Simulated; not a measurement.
System: CeO₂, space group Fm-3m (No. 225) (one of a set of cubic test structures, which need not be the stable phase).

Calculation (development build): equation of state of a cubic crystal from periodic Kohn-Sham density functional theory without spin, third-order Birch-Murnaghan fit to the free energies; pressure corrected for the finite basis. Level: HSE06.

- structure type: fluorite
- atoms in cell: 3
- space group number: 225
- lattice centring: face-centred primitive
- k mesh: 4×4×4
- occupation method: Fermi–Dirac
- occupation width: 0.05 eV
- wave cutoff: 700 eV
- datasets: hard PAW
- density tolerance: 1e-10 eV
- bands: 21
- density cutoff ratio: 4
- search for lower states: default
- exchange singularity: regularized

What does the calculation give for the energy above the lowest point and pressure against volume? The volume takes the values 12.48, 12.89, 13.29, 13.70, 14.11 Å³/atom.

A third-order Birch–Murnaghan fit gives V0 = 13.09 Å³/atom, B0 = 210 GPa and B′ = 4.3. The energy above the lowest point is 18.2 meV/atom at volume 12.48 Å³/atom and 43.3 meV/atom at 14.11 Å³/atom; the lowest computed point is at volume 13.29 Å³/atom (0.0 meV/atom). The pressure falls from 11.1 GPa at volume 12.48 Å³/atom to −13.3 GPa at 14.11 Å³/atom, and changes sign near 13.10 Å³/atom.

| volume (Å³/atom) | energy above the lowest point (meV/atom) | pressure (GPa) |
| --- | --- | --- |
| 12.48 | 18.2 | 11.1 |
| 12.89 | 0.1 | 3.4 |
| 13.29 | 0.0 | −3.1 |
| 13.70 | 15.2 | −8.7 |
| 14.11 | 43.3 | −13.3 |

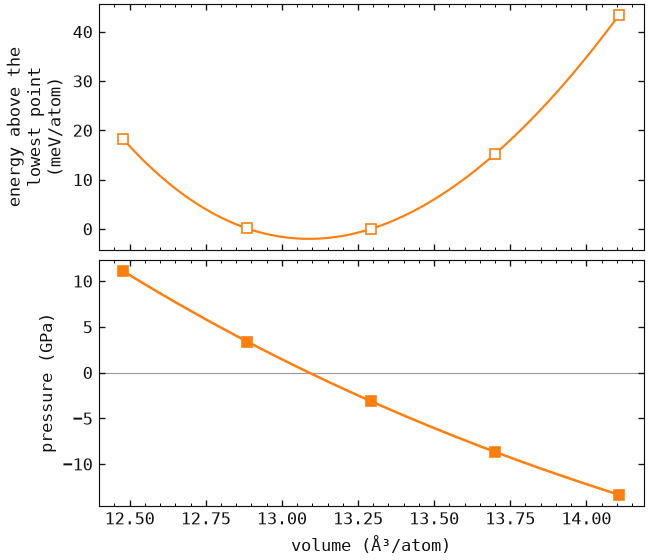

Note: modest k-mesh, values are not fully converged in k; pseudopotentials made with PBE, not this functional.
